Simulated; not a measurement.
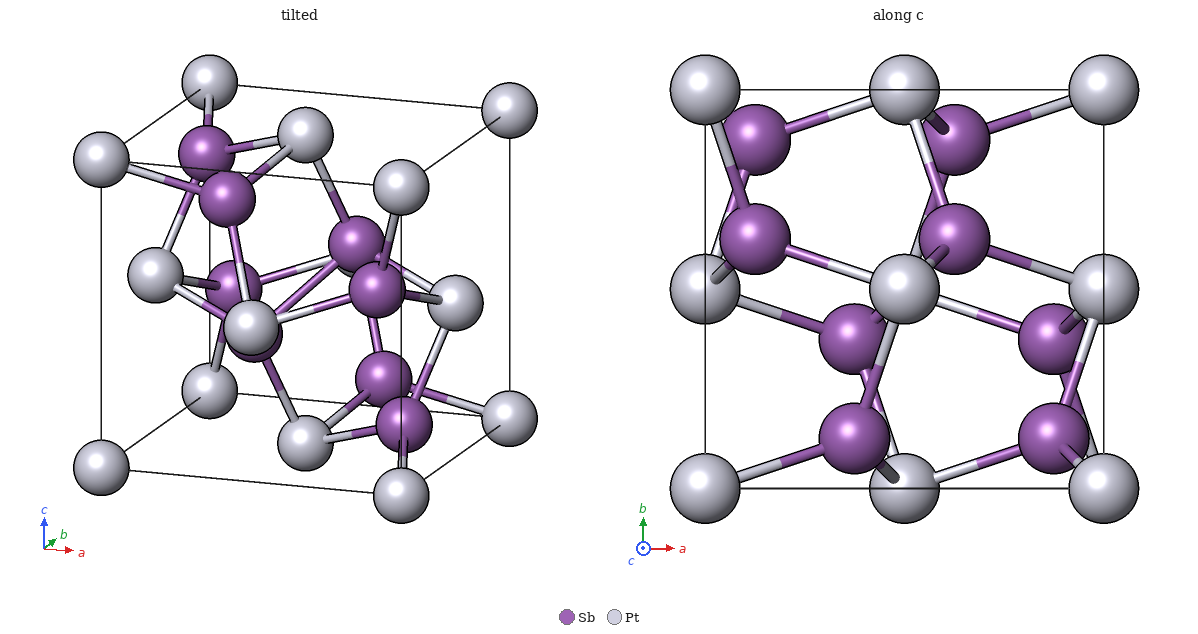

Ball-and-stick representation of a periodic structure, projected slightly off an axis and along the c axis. Atoms at the boundary of the conventional unit cell (the box) are drawn once for each face, edge or corner they touch.

Sticks mark Pt–Sb up to 3.36 Å, Sb–Sb up to 3.22 Å (cut-off distances).

Question: What is the chemical formula?

Answer: Sb2Pt. The cell holds 8 Sb, 4 Pt, counting shared atoms by their share.

Question: State the lattice type.

Answer: Primitive cubic.

Question: Space group?

Answer: Pa-3 (No. 205), with Sb on 8c and Pt on 4a.

Question: To which structure type does it belong?

Answer: Pyrite.

Question: What is Sb bonded to?

Answer: Three Pt and one Sb in a distorted tetrahedral arrangement.

Question: Describe the bonded network.

Answer: The bonds build a three-dimensional framework.

The structure was taken from a structure as deposited in the Crystallography Open Database. Earlier steps of the study may have refined or changed the cell and positions. A calculation with the program used it as input.

Cost: the run behind this (12 atoms in its input) took 60 s on one thread of Arm Neoverse V1, with a peak memory of 1.1 GiB. Command: `dft run input.yaml --threads 1 --pin off --max-ram 3072MiB --backend cpu --events-out ev --progress --plain --runs-dir out`. The host was shared, and the program was a development build.
